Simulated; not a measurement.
System: KClO₃, space group R3m (No. 160) (cell built by us, not taken from a database).

Input of the run:
```
crystal:
  lattice:
    - [2.8995399032, 1.6740501437, 3.1395928967]
    - [-2.8995399032, 1.6740501437, 3.1395928967]
    - [0.0, -3.3481002873, 3.1395928967]
  atoms:
    - { symbol: K, position: [0.9891929285, 0.9891929285, 0.9891929285] }
    - { symbol: Cl, position: [0.4887172386, 0.4887172386, 0.4887172386] }
    - { symbol: O, position: [0.4091559662, 0.4091559662, 0.8283226589] }
    - { symbol: O, position: [0.4091559662, 0.8283226589, 0.4091559662] }
    - { symbol: O, position: [0.8283226589, 0.4091559662, 0.4091559662] }
basis:
  ecutwfc: 420
kpoints:
  mp_grid: { grid: [6, 6, 6] }
hamiltonian:
  xc: pbe
scf:
  occupations: { method: fixed }
output:
  forces: true
  stress: true
  eigenvalues: true
  polarization: {}
elastic:
  mode: relaxed_ion
  stencil: two_point
```

Command:
```bash
dft run input.yaml --threads 1 --pin off --max-ram 2560MiB --backend cpu --events-out ev --progress --plain --runs-dir out
```

How it was computed, with an electronic-structure code: proper piezoelectric stress tensor of an insulator from Berry phases at small strains, Voigt columns xx yy zz yz xz xy, Cartesian axes of the cell vectors; plane waves with PAW datasets, Γ-centred k mesh. Level: PBE, no spin polarisation.

- wave cutoff: 420 eV
- k mesh: 6×6×6
- occupations: fixed
- pressure: 0 GPa
- ions: relaxed
- strain amplitude: 0.002

Predict the piezoelectric tensor e in Voigt notation.

The largest component is e33 = 0.438 C/m². Eight components exceed 1 % of the largest: e15 = 0.243, e16 = −0.150, e21 = −0.150, e22 = 0.150, e24 = 0.243, e31 = 0.204, e32 = 0.204, e33 = 0.438 C/m².

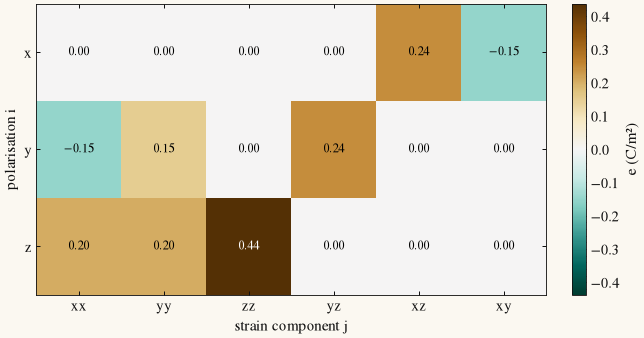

The PBE elastic-constant run behind this (5 atoms in its input) took 10 min of wall time on one thread of Arm Neoverse V1, with a peak memory of 0.44 GiB. The host was shared, so the time is rough. The program was a development build.
